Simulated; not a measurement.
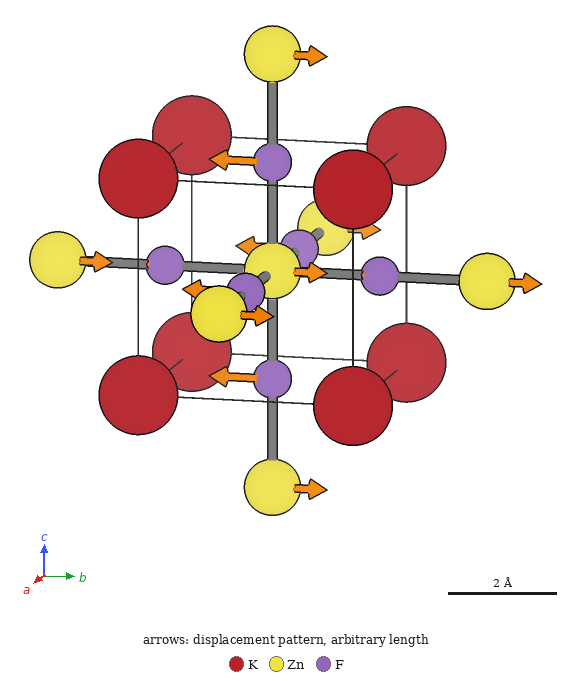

One vibrational mode of solid KZnF3 (a generated structure) at the zone centre. Displacements are drawn as orange arrows; their common scale and sign are arbitrary. Style: ball-and-stick. Shown: the cell of the calculation, slightly off an axis. Only the shorter bonds are drawn.

Computed with DFT PBE, scalar-relativistic, plane waves, PAW. Settings: plane-wave cutoff 420 eV; k-point mesh 6 × 6 × 6; occupations fixed; no spin polarisation.

Frequencies are those without the non-analytic (LO–TO) term.

Q: Give the symmetry, activity and frequency of this mode.

A: This is the T₁u mode (triply degenerate; one member of the set is drawn) at 5.20 THz, optical level 3 of 4, counted from below, infrared-active by symmetry. All motion is along b; the kinetic energy is shared as F 55 %, Zn 44 %, K 1 %. Its infrared intensity is 11 (D/Å)²/amu for the set.

Cost: the PBE phonon run behind this took 10 min of wall time on one thread of Intel Xeon at 2.5 GHz (Skylake/Cascade Lake), with a peak memory of 0.89 GiB. The host was shared with other jobs. The program was a development build.
